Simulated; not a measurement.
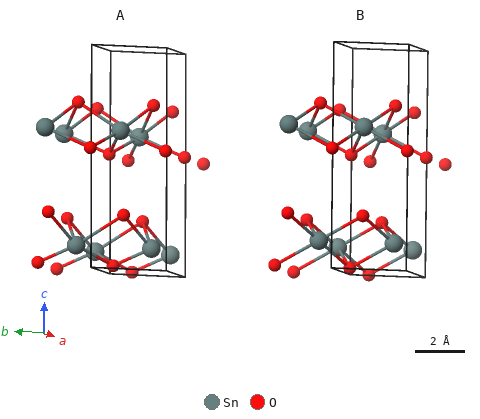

Two geometries of a crystal of SnO2 (built on the SnS2-186 type type), drawn at one scale. One is the start of a relaxation, the other its converged end. A ball-and-stick model of the cell of the calculation, repeated 2 × 2 × 1 with one cell outlined, seen from a free direction.

Computed with an electronic-structure code, DFT, PBEsol, plane waves, PAW. (plane-wave cutoff 420 eV; k-point mesh 6 × 6 × 2; occupations fermi dirac; smearing width 0.05 eV; no spin polarisation; cell and atoms relaxed; force threshold 0.01 eV/Å; at most 120 steps)

### Which geometry has the lower energy?

Structure B is the relaxed one. Case: shaken. After 7 accepted moves (10 points after the start) the energy has fallen by 2.193 eV per cell of the calculation. Largest force component: 8.5 eV/Å at the start, 0.00053 eV/Å at the end. The pressure goes from 6.46 to 0.01 GPa. The SCF was repeated 3 times at an unchanged geometry on a basis and grid sized afresh for the cell, which shifted the energy by 1.6 meV per cell of the calculation at most. A Sn atom moves most relative to the cell: 0.23 Å along [−2 −3 2]. By element the largest moves are Sn 0.23 Å, O 0.22 Å. The drawn cell changes as follows: a 3.244 → 3.200 Å (−1.3 %), b 3.214 → 3.200 Å (−0.4 %), c 9.177 → 9.313 Å (+1.5 %), α 89.2° → 89.9°, β 89.3° → 90.0°; the volume changes by −0.3 %. Among the contacts that change: O–Sn 1.730 → 2.099 Å, O–Sn 2.342 → 2.102 Å, O–Sn 2.313 → 2.102 Å, O–Sn 2.269 → 2.099 Å. Bond angles that change, for instance: O–Sn–O 162.0° → 179.9°, O–Sn–O 116.6° → 99.3°, Sn–O–Sn 116.6° → 99.3°. Within 0.06 Å the space group is P1 at the start and P6_3mc at the end; at a tighter tolerance it can be lower. Cost: 98 s on 2 threads of Intel(R) Xeon(R) Processor @ 2.50GHz (Skylake/Cascade Lake) (shared host), peak memory 0.4 GiB.

Limits of the set-up: without a dispersion correction the spacing of layers or molecules that only dispersion holds together is unreliable.
